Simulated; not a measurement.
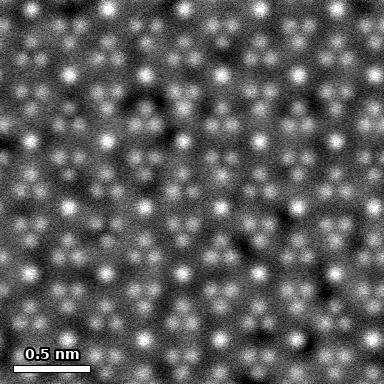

Dark-field STEM-like image of Te (Pm-3n, No. 223). The image is simulated as a sum over atoms of Z^1.7, blurred by a 0.76 Å probe (no channelling). The display is stretched by a gamma of 0.65; percentages refer to the linear signal. Shot noise, a slight drift and the speckle of an amorphous layer were added. Atomic positions: a calculation's starting geometry; the starting structure was generated, so it need not be a known form of this composition.

```cif
data_structure
_symmetry_space_group_name_H-M 'Pm-3n'
_symmetry_Int_Tables_number 223
_cell_length_a 6.1595
_cell_length_b 6.1595
_cell_length_c 6.1595
_cell_angle_alpha 90.000
_cell_angle_beta 90.000
_cell_angle_gamma 90.000
_cell_volume 233.69
loop_
_atom_site_label
_atom_site_type_symbol
_atom_site_symmetry_multiplicity
_atom_site_Wyckoff_symbol
_atom_site_fract_x
_atom_site_fract_y
_atom_site_fract_z
_atom_site_occupancy
Te1 Te 2 a 0.00000 0.00000 0.00000 1
Te2 Te 6 c 0.25000 0.00000 0.50000 1
```

Question: Which beam direction gives this image, [110], [001], [111] or [210]? (Directions equivalent by symmetry count as one.)

Answer: [111]. The projected cells are 3.08 × 4.36 Å, 90° for [110]; 6.16 × 6.16 Å, 90° for [001]; 5.03 × 5.03 Å, 120° for [111]; 2.75 × 6.16 Å, 90° for [210], and the image repeats as the [111] one does.

Cost: the run behind this (8 atoms in its input) took 14 s of wall time on 2 threads (processor not recorded). The program was a development build.
